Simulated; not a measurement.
# Dielectric response of Ga2O3 (0001) films, part 3 of 5

How well do thin corundum Ga2O3 (0001) films screen a perpendicular field?

Plane-wave DFT, PBEsol, built-in PAW.

So far. Step 7 (Relaxing in the field, 15 atoms, field -0.05 V/Å): The dipole is -0.0443 e·Å, and the gap on the mesh 3.169 eV. Step 8 (Response with the atoms relaxed, 15 atoms, units 3): The induced dipole is that of a conductor 7.46 Å thick.

## Step 9: Relaxation, 20 atoms, units 4

This step: plane-wave DFT, PBEsol, built-in PAW.

System of this step: Ga2O3 (0001), 4 units. The cell holds 20 atoms: 8 Ga and 12 O. Its edges and angles: a = 4.980 Å, b = 4.980 Å, c = 26.371 Å, α = 90.0°, β = 90.0°, γ = 120.0°. It derives from Ga2O3 (corundum Ga2O3). Vacuum lies along c.

The next thickness, treated alike, so that differences show the interior and the faces cancel.

Contents of input.yaml:

```yaml
crystal:
  lattice:
    - [4.98, 0.0, 0.0]
    - [-2.49, 4.31280651, 0.0]
    - [0.0, 0.0, 26.3713666667]
  atoms:
    - { symbol: Ga, position: [0.66666667, 0.33333333, 0.341279241] }
    - { symbol: O, position: [0.305, 0.0, 0.3726838832] }
    - { symbol: O, position: [0.0, 0.305, 0.3726838832] }
    - { symbol: O, position: [0.695, 0.695, 0.3726838832] }
    - { symbol: Ga, position: [0.33333333, 0.66666667, 0.4040885253] }
    - { symbol: Ga, position: [0.0, 0.0, 0.4261566522] }
    - { symbol: O, position: [0.02833333, 0.66666667, 0.4575612944] }
    - { symbol: O, position: [0.33333333, 0.36166667, 0.4575612944] }
    - { symbol: O, position: [0.63833333, 0.97166667, 0.4575612944] }
    - { symbol: Ga, position: [0.66666667, 0.33333333, 0.4889659365] }
    - { symbol: Ga, position: [0.33333333, 0.66666667, 0.5110340635] }
    - { symbol: O, position: [0.97166667, 0.33333333, 0.5424387056] }
    - { symbol: O, position: [0.66666667, 0.63833333, 0.5424387056] }
    - { symbol: O, position: [0.36166667, 0.02833333, 0.5424387056] }
    - { symbol: Ga, position: [0.0, 0.0, 0.5738433478] }
    - { symbol: Ga, position: [0.66666667, 0.33333333, 0.5959114747] }
    - { symbol: O, position: [0.695, 0.0, 0.6273161168] }
    - { symbol: O, position: [0.0, 0.695, 0.6273161168] }
    - { symbol: O, position: [0.305, 0.305, 0.6273161168] }
    - { symbol: Ga, position: [0.33333333, 0.66666667, 0.658720759] }
kpoints:
  mp_grid: { grid: [6, 6, 1] }
hamiltonian:
  xc: pbesol
scf:
  occupations: { method: fixed }
  convergence: { dr2_threshold: 1.0e-09 }
efield:
  axis: 3
  dipole_correction: true
  ramp_position: 0.97
  ramp_width: 0.06
relax:
  f_tol: 0.003
  max_steps: 100
output:
  eigenvalues: true
  write_potential: true
  write_density: true
  volumetric_format: npy
  elf: true
```

On the command line:

```sh
$ dft run input.yaml --threads 4 --pin off --max-ram 8192MiB --backend cpu --events-out ev --progress --plain --runs-dir out
```

Numbers of over 12 decimals in the logs are rounded to 6 here.

Output:

```text
[...]
Crystal: 20 atoms, lattice volume = 566.398 Å³
Basis set: ecut = 420 eV, 11051 PW (Γ), exchange–correlation on 72×72×360 points (8 copies of the dense FFT grid, shifted against one another)
Bands: 108, of which v1, the nominal top of the filled ones, is band 88 counted from 1 (87 counted from 0)
Symmetry: 3 space group operations
[...]
- { symbol: O, position: [0.357532, 0.022405, 0.543406] }
    - { symbol: Ga, position: [-1.2614564909391472e-19, 0, 0.580851] }
    - { symbol: Ga, position: [0.666667, 0.333333, 0.595541] }
    - { symbol: O, position: [0.698014, 0.014966, 0.628808] }
    - { symbol: O, position: [-0.014966, 0.683048, 0.628808] }
    - { symbol: O, position: [0.316952, 0.301986, 0.628808] }
    - { symbol: Ga, position: [0.333333, 0.666667, 0.630449] }
[key lines of the parts left out:]
SCF converged after 8 iterations
Free energy (F): -36680.452845 eV
Fermi energy:    -1.509075 eV
Dipole field:    D = -0.000000 V/Å  (p = -0.000000 e·Å, saw-weighted, corrected)
Work function:   Φ+ = 6.9137 eV   Φ− = 6.9136 eV
```

Elapsed: 3.4 min, on 4 threads of Arm Neoverse V1, shared host; peak memory 1.6 GiB.

The steps of the relaxation:

| step | energy less that of the first step (eV) | largest force component (eV/Å) |
| --- | --- | --- |
| 1 | 0.0000 | 5.0853 |
| 2 | -1.8959 | 3.4497 |
| 3 | -3.0777 | 1.5122 |
| 4 | -3.5362 | 0.5188 |
| 5 | -3.6347 | 0.1519 |
| 6 | -3.6407 | 0.1477 |
| 7 | -3.6426 | 0.0433 |
| 8 | -3.6427 | 0.0051 |
| 9 | -3.6427 | 0.0015 |

Forces are held to the 3 operations that the run works with; a distortion that breaks them can't arise in this run.

The atoms that moved most (Å):

```csv
atom,dx,dy,dz,length
Ga20,0.000,0.000,-0.746,0.746
Ga1,0.000,0.000,0.746,0.746
Ga6,0.000,0.000,-0.185,0.185
Ga15,0.000,0.000,0.185,0.185
O19,0.067,-0.013,0.039,0.079
O17,-0.022,0.065,0.039,0.079
O18,-0.045,-0.052,0.039,0.079
O3,0.045,0.052,-0.039,0.079
```

The relaxation took 9 steps and lowered the energy by 3.6 eV; the largest force on the free atoms ends at 0.0015 eV/Å.

The gap is 2.94 eV, with the valence edge 6.91 eV and the conduction edge 3.98 eV under the upper vacuum level.

## Step 10: Single point, 20 atoms, units 4, field 0.1 V/Å

Contents of input.yaml:

```yaml
crystal:
  lattice:
    - [4.9799999995, 0.0, 0.0]
    - [-2.4899999998, 4.3128065104, 0.0]
    - [0.0, 0.0, 26.3713666667]
  atoms:
    - { symbol: Ga, position: [0.6666666667, 0.3333333333, 0.3695505897] }
    - { symbol: O, position: [0.3019860458, -0.0149662121, 0.3711915309] }
    - { symbol: O, position: [0.0149662121, 0.3169522579, 0.3711915309] }
    - { symbol: O, position: [0.6830477421, 0.6980139542, 0.3711915309] }
    - { symbol: Ga, position: [0.3333333333, 0.6666666667, 0.4044591642] }
    - { symbol: Ga, position: [0.0, 0.0, 0.4191492477] }
    - { symbol: O, position: [0.022404652, 0.6648728251, 0.4565943239] }
    - { symbol: O, position: [0.3351271749, 0.3575318269, 0.4565943239] }
    - { symbol: O, position: [0.6424681731, 0.977595348, 0.4565943239] }
    - { symbol: Ga, position: [0.6666666667, 0.3333333333, 0.4909859585] }
    - { symbol: Ga, position: [0.3333333333, 0.6666666667, 0.509014038] }
    - { symbol: O, position: [0.9775953548, 0.3351271852, 0.5434056794] }
    - { symbol: O, position: [0.6648728148, 0.6424681696, 0.5434056794] }
    - { symbol: O, position: [0.3575318304, 0.0224046452, 0.5434056794] }
    - { symbol: Ga, position: [0.0, 0.0, 0.5808507499] }
    - { symbol: Ga, position: [0.6666666667, 0.3333333333, 0.5955408334] }
    - { symbol: O, position: [0.6980139516, 0.0149662153, 0.6288084702] }
    - { symbol: O, position: [-0.0149662153, 0.6830477363, 0.6288084702] }
    - { symbol: O, position: [0.3169522637, 0.3019860484, 0.6288084702] }
    - { symbol: Ga, position: [0.3333333333, 0.6666666667, 0.6304494058] }
kpoints:
  mp_grid: { grid: [6, 6, 1] }
hamiltonian:
  xc: pbesol
scf:
  occupations: { method: fixed }
  convergence: { dr2_threshold: 1.0e-10 }
efield:
  axis: 3
  dipole_correction: true
  ramp_position: 0.97
  ramp_width: 0.06
  amplitude: 0.1
output:
  write_potential: true
  write_density: true
  volumetric_format: npy
```

Output:

```text
[...]
Crystal: 20 atoms, lattice volume = 566.398 Å³
Basis set: ecut = 420 eV, 11051 PW (Γ)
Bands: 108, of which v1, the nominal top of the filled ones, is band 88 counted from 1 (87 counted from 0)
Symmetry: 3 space group operations
k-points: 8 of 36 (time reversal used)
[...]
k-point 0: bands = [... 84 lower, -1.6083, -1.6083, -1.4932, -1.4932, 1.4234, 2.4172, 3.7773, 4.5839, ... 16 higher]
  k-point 1: bands = [... 84 lower, -1.7186, -1.6558, -1.6083, -1.5284, 2.0722, 2.8162, 3.9975, 4.7442, ... 16 higher]
  k-point 2: bands = [... 84 lower, -1.8308, -1.7803, -1.6866, -1.5971, 3.2195, 3.5287, 4.2986, 4.9866, ... 16 higher]
  k-point 7: bands = [... 84 lower, -1.8657, -1.8085, -1.6197, -1.5829, 3.7358, 3.9382, 4.7405, 4.8097, ... 16 higher]
[key lines of the parts left out:]
SCF converged after 14 iterations
Free energy (F): -36680.457234 eV
Fermi energy:    -1.493250 eV
Dipole field:    D = 0.027091 V/Å  (p = 0.084798 e·Å, saw-weighted, corrected)
```

It took 28 s on 4 threads; peak memory 1.6 GiB; 1.7 min of CPU time.

The dipole is 0.0848 e·Å, and the gap on the mesh 2.917 eV.

## Step 11: Single point, 20 atoms, units 4, field -0.1 V/Å

input.yaml: that of step 10 with these lines changed.

```diff
@@ -38,3 +38,3 @@
   ramp_width: 0.06
-  amplitude: 0.1
+  amplitude: -0.1
 output:
```

Output:

```text
[...]
Crystal: 20 atoms, lattice volume = 566.398 Å³
Basis set: ecut = 420 eV, 11051 PW (Γ)
Bands: 108, of which v1, the nominal top of the filled ones, is band 88 counted from 1 (87 counted from 0)
Symmetry: 3 space group operations
k-points: 8 of 36 (time reversal used)
[...]
k-point 0: bands = [... 84 lower, -1.6083, -1.6083, -1.4933, -1.4933, 1.4234, 2.4172, 3.7773, 4.5839, ... 16 higher]
  k-point 1: bands = [... 84 lower, -1.7186, -1.6558, -1.6083, -1.5284, 2.0722, 2.8162, 3.9975, 4.7442, ... 16 higher]
  k-point 2: bands = [... 84 lower, -1.8308, -1.7803, -1.6866, -1.5971, 3.2195, 3.5287, 4.2986, 4.9866, ... 16 higher]
  k-point 7: bands = [... 84 lower, -1.8657, -1.8085, -1.6197, -1.5829, 3.7358, 3.9382, 4.7405, 4.8097, ... 16 higher]
[key lines of the parts left out:]
SCF converged after 14 iterations
Free energy (F): -36680.457234 eV
Fermi energy:    -1.493253 eV
Dipole field:    D = -0.027091 V/Å  (p = -0.084798 e·Å, saw-weighted, corrected)
```

Elapsed: 28 s, on 4 threads; peak memory 1.6 GiB.

The dipole is -0.0848 e·Å, and the gap on the mesh 2.917 eV.

## Step 12: Response with the atoms held, 20 atoms, units 4

This step: plane-wave DFT, PBEsol, built-in PAW; response to a field along the normal, atoms held.

Local field over the applied field, running mean. From the potentials at -0.1 and 0.1 V/Å; running mean over 2.238 Å, taken twice. Table of local field over applied field by z:

```csv
z (Å),local field over applied field
6,0.995
8,0.789
10,0.287
12,0.215
14,0.219
16,0.243
18,0.692
20,0.988
```

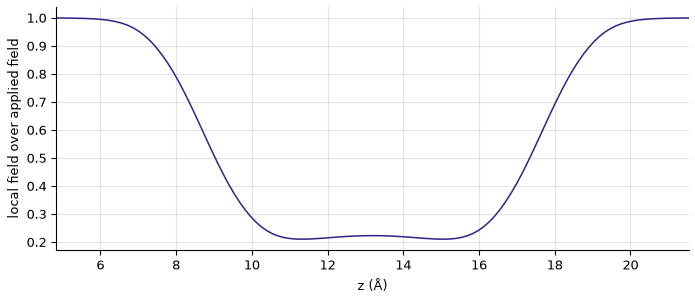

Local field over applied field against z.

The induced dipole is that of a conductor 7.14 Å thick.

## Step 13: Relaxation, 30 atoms, units 6

This step: plane-wave DFT, PBEsol, built-in PAW.

System of this step: Ga2O3 (0001), 6 units. The cell holds 30 atoms: 12 Ga and 18 O. Its edges and angles: a = 4.980 Å, b = 4.980 Å, c = 30.848 Å, α = 90.0°, β = 90.0°, γ = 120.0°. It derives from Ga2O3 (corundum Ga2O3). Vacuum lies along c.

The next thickness, treated alike, so that differences show the interior and the faces cancel.

Contents of input.yaml:

```yaml
crystal:
  lattice:
    - [4.98, 0.0, 0.0]
    - [-2.49, 4.31280651, 0.0]
    - [0.0, 0.0, 30.8480333333]
  atoms:
    - { symbol: Ga, position: [0.66666667, 0.33333333, 0.2917527968] }
    - { symbol: O, position: [0.305, 0.0, 0.3185999972] }
    - { symbol: O, position: [0.0, 0.305, 0.3185999972] }
    - { symbol: O, position: [0.695, 0.695, 0.3185999972] }
    - { symbol: Ga, position: [0.33333333, 0.66666667, 0.3454471976] }
    - { symbol: Ga, position: [0.0, 0.0, 0.3643127979] }
    - { symbol: O, position: [0.02833333, 0.66666667, 0.3911599983] }
    - { symbol: O, position: [0.33333333, 0.36166667, 0.3911599983] }
    - { symbol: O, position: [0.63833333, 0.97166667, 0.3911599983] }
    - { symbol: Ga, position: [0.66666667, 0.33333333, 0.4180071987] }
    - { symbol: Ga, position: [0.33333333, 0.66666667, 0.436872799] }
    - { symbol: O, position: [0.97166667, 0.33333333, 0.4637199994] }
    - { symbol: O, position: [0.66666667, 0.63833333, 0.4637199994] }
    - { symbol: O, position: [0.36166667, 0.02833333, 0.4637199994] }
    - { symbol: Ga, position: [0.0, 0.0, 0.4905671999] }
    - { symbol: Ga, position: [0.66666667, 0.33333333, 0.5094328001] }
    - { symbol: O, position: [0.695, 0.0, 0.5362800006] }
    - { symbol: O, position: [0.0, 0.695, 0.5362800006] }
    - { symbol: O, position: [0.305, 0.305, 0.5362800006] }
    - { symbol: Ga, position: [0.33333333, 0.66666667, 0.563127201] }
    - { symbol: Ga, position: [0.0, 0.0, 0.5819928013] }
    - { symbol: O, position: [0.63833333, 0.66666667, 0.6088400017] }
    - { symbol: O, position: [0.33333333, 0.97166667, 0.6088400017] }
    - { symbol: O, position: [0.02833333, 0.36166667, 0.6088400017] }
    - { symbol: Ga, position: [0.66666667, 0.33333333, 0.6356872021] }
    - { symbol: Ga, position: [0.33333333, 0.66666667, 0.6545528024] }
    - { symbol: O, position: [0.36166667, 0.33333333, 0.6814000028] }
    - { symbol: O, position: [0.66666667, 0.02833333, 0.6814000028] }
    - { symbol: O, position: [0.97166667, 0.63833333, 0.6814000028] }
    - { symbol: Ga, position: [0.0, 0.0, 0.7082472032] }
kpoints:
  mp_grid: { grid: [6, 6, 1] }
hamiltonian:
  xc: pbesol
scf:
  occupations: { method: fixed }
  convergence: { dr2_threshold: 1.0e-09 }
efield:
  axis: 3
  dipole_correction: true
  ramp_position: 0.97
  ramp_width: 0.06
relax:
  f_tol: 0.003
  max_steps: 100
output:
  eigenvalues: true
  dos: { projected: true, e_range: [-7, 7] }
  write_potential: true
  write_density: true
  volumetric_format: npy
checkpoint:
  write: rel6.run
  compress: false
  write_wavefunctions: false
```

Output:

```text
[...]
Crystal: 30 atoms, lattice volume = 662.547 Å³
Basis set: ecut = 420 eV, 12925 PW (Γ), exchange–correlation on 72×72×432 points (8 copies of the dense FFT grid, shifted against one another)
Bands: 162, of which v1, the nominal top of the filled ones, is band 132 counted from 1 (131 counted from 0)
Symmetry: 3 space group operations
[...]
- { symbol: O, position: [0.023475, 0.357630, 0.609815] }
    - { symbol: Ga, position: [0.666667, 0.333333, 0.642329] }
    - { symbol: Ga, position: [0.333333, 0.666667, 0.653928] }
    - { symbol: O, position: [0.363986, 0.348691, 0.682969] }
    - { symbol: O, position: [0.651309, 0.015295, 0.682969] }
    - { symbol: O, position: [0.984705, 0.636014, 0.682969] }
    - { symbol: Ga, position: [-2.135973623168947e-17, 1.1731595484373528e-19, 0.684907] }
[key lines of the parts left out:]
SCF converged after 8 iterations
Free energy (F): -55022.207781 eV
Fermi energy:    0.056167 eV
Dipole field:    D = -0.000000 V/Å  (p = -0.000000 e·Å, saw-weighted, corrected)
Work function:   Φ+ = 6.8846 eV   Φ− = 6.8846 eV
```

Run time: 8.6 min. Hardware: 4 threads; peak memory 2.4 GiB; 33 min of CPU time.

Step by step:

| step | energy less that of the first step (eV) | largest force component (eV/Å) |
| --- | --- | --- |
| 1 | 0.0000 | 5.0902 |
| 2 | -1.9262 | 3.4204 |
| 3 | -3.1186 | 1.4735 |
| 4 | -3.5673 | 0.5392 |
| 5 | -3.6475 | 0.1568 |
| 6 | -3.6506 | 0.1462 |
| 7 | -3.6525 | 0.0652 |
| 8 | -3.6529 | 0.0115 |
| 9 | -3.6530 | 0.0040 |
| 10 | -3.6530 | 0.0026 |

Forces are held to the 3 operations that the run works with; a distortion that breaks them can't arise in this run.

The atoms that moved most (Å):

| atom | dx | dy | dz | length |
| --- | --- | --- | --- | --- |
| Ga30 | 0.000 | 0.000 | -0.720 | 0.720 |
| Ga1 | 0.000 | 0.000 | 0.720 | 0.720 |
| Ga6 | 0.000 | 0.000 | -0.205 | 0.205 |
| Ga25 | 0.000 | 0.000 | 0.205 | 0.205 |
| O27 | -0.027 | 0.066 | 0.048 | 0.086 |
| O28 | -0.044 | -0.056 | 0.048 | 0.086 |
| O3 | 0.044 | 0.056 | -0.048 | 0.086 |
| O4 | -0.071 | 0.010 | -0.048 | 0.086 |

The relaxed structure:

```cif
data_structure
_symmetry_space_group_name_H-M 'P 1'
_symmetry_Int_Tables_number 1
_cell_length_a 4.9800
_cell_length_b 4.9800
_cell_length_c 30.8480
_cell_angle_alpha 90.000
_cell_angle_beta 90.000
_cell_angle_gamma 120.000
_cell_volume 662.55
loop_
_atom_site_label
_atom_site_type_symbol
_atom_site_fract_x
_atom_site_fract_y
_atom_site_fract_z
_atom_site_occupancy
Ga1 Ga 0.66667 0.33333 0.31509 1
O2 O 0.30268 0.98464 0.31703 1
O3 O 0.01536 0.31804 0.31703 1
O4 O 0.68196 0.69732 0.31703 1
Ga5 Ga 0.33333 0.66667 0.34607 1
Ga6 Ga 0.00000 0.00000 0.35767 1
O7 O 0.02430 0.66749 0.39019 1
O8 O 0.33251 0.35681 0.39019 1
O9 O 0.64319 0.97570 0.39019 1
Ga10 Ga 0.66667 0.33333 0.41867 1
Ga11 Ga 0.33333 0.66667 0.43615 1
O12 O 0.97090 0.33564 0.46369 1
O13 O 0.66436 0.63526 0.46369 1
O14 O 0.36474 0.02910 0.46369 1
Ga15 Ga 0.00000 0.00000 0.48952 1
Ga16 Ga 0.66667 0.33333 0.51048 1
O17 O 0.69576 0.99769 0.53631 1
O18 O 0.00231 0.69807 0.53631 1
O19 O 0.30193 0.30424 0.53631 1
Ga20 Ga 0.33333 0.66667 0.56385 1
Ga21 Ga 0.00000 0.00000 0.58133 1
O22 O 0.64237 0.66584 0.60981 1
O23 O 0.33416 0.97653 0.60981 1
O24 O 0.02347 0.35763 0.60981 1
Ga25 Ga 0.66667 0.33333 0.64233 1
Ga26 Ga 0.33333 0.66667 0.65393 1
O27 O 0.36399 0.34869 0.68297 1
O28 O 0.65131 0.01529 0.68297 1
O29 O 0.98471 0.63601 0.68297 1
Ga30 Ga 0.00000 0.00000 0.68491 1
```

Running mean over 2.238 Å of the planar mean; the ramp of the sawtooth is left out. The electron's electrostatic potential energy less the highest filled level by z:

```
z (Å)  electron's electrostatic potential energy less the highest filled level (eV)
    4                                                                          6.88
    5                                                                          6.88
    6                                                                          6.88
    7                                                                          6.86
    8                                                                          6.32
    9                                                                         0.813
   10                                                                         -4.01
   11                                                                         -4.56
   12                                                                         -3.24
   13                                                                         -3.20
   14                                                                         -3.55
   15                                                                         -3.47
   16                                                                         -3.49
   17                                                                         -3.54
   18                                                                         -3.15
   19                                                                         -3.34
   20                                                                         -4.76
   21                                                                         -3.46
   22                                                                          1.86
   23                                                                          6.55
   24                                                                          6.87
   25                                                                          6.88
   26                                                                          6.88
   27                                                                          6.88
```

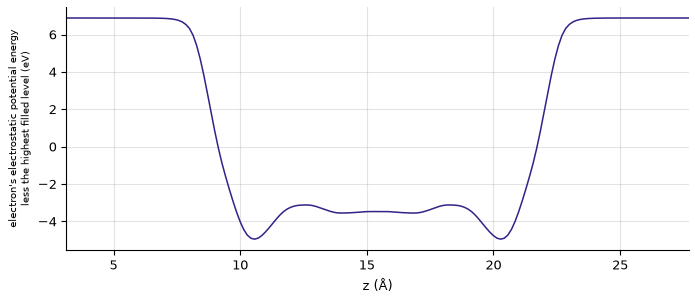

Electron's electrostatic potential energy less the highest filled level against z.

The relaxation took 10 steps and lowered the energy by 3.7 eV; the largest force on the free atoms ends at 0.0026 eV/Å.

The gap is 2.86 eV, with the valence edge 6.88 eV and the conduction edge 4.03 eV under the upper vacuum level.

(Continued in part 4 of 5.)

[Logs are printed without paths, hosts, clocks, repeated set-up lines and the standing remarks that a program may print on its own settings, such as how far it seeks lower states.]

[Hosts, paths, dates, database ids (printed as entryN), source tags and the programs' standing remarks are cut or masked in the printed files.]

[Maps of the electrostatic potential energy from the program leave out the sawtooth potential of an applied field or a dipole correction, so their vacuum need not be flat; planar profiles and work functions include it.]
